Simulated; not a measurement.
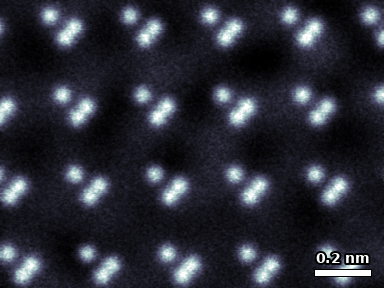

Z-contrast image of S (P3_121, No. 152) along [211]. The image is simulated as a sum over atoms of Z^1.8, blurred by a 0.50 Å probe (no channelling). The probe carries 25 % of its weight in a tail 2.5 times as wide. Shot noise, a slight drift and the speckle of an amorphous layer were added. Atomic positions: the end point of a relaxation with DFT PBEsol, scalar-relativistic, plane waves, PAW; the starting structure was generated, so it need not be a known form of this composition.

Question: Describe what the image shows.

Answer: The columns repeat on a centred rectangular net of 3.81 × 4.42 Å (plane group cm). All columns are alike (S). The shortest distance between visible columns is 0.54 Å in projection. Along the beam the structure repeats every 8.83 Å (by the cell; the image doesn't show it).

Timing: a run of the PBEsol cell relaxation behind this (3 atoms in its input) took 31 s of wall time on one thread (processor not recorded). The program was a development build.
